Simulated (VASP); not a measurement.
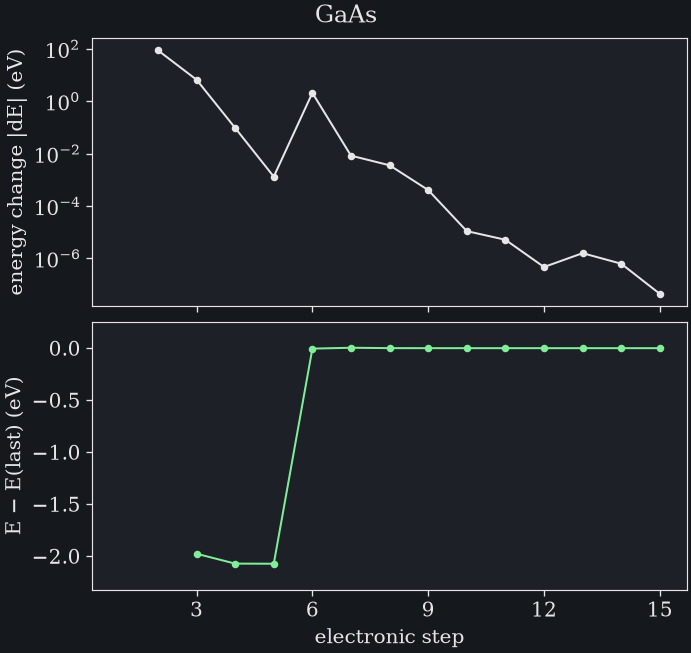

The plot shows the electronic steps of a calculation: energy change |dE|, free energy less its last value. The first two energies lie far off the scale and aren't drawn.

The run: GaAs (I-4m2, 2 atoms in the cell), by DFT, r2SCAN, plane waves, PAW (VASP); cutoff 520 eV, 8×8×8 k-mesh, Gaussian smearing of 0.01 eV.

Question: Was self-consistency reached?

Answer: The run converged; it took 15 steps. The energy change falls unevenly and jumps up by a factor of two or more twice on the way down, most sharply at step 6 (by about 3 orders of magnitude). The jump at step 6 comes where the charge density, held fixed for the first 5 steps, starts to be updated.

Run time: the r2SCAN single point behind this (2 atoms in its input) took 2.2 min on one MPI rank of Intel Xeon Platinum 8488C. Launch command: `mpirun -np 1 vasp_std`. The host was shared, so the time is rough.
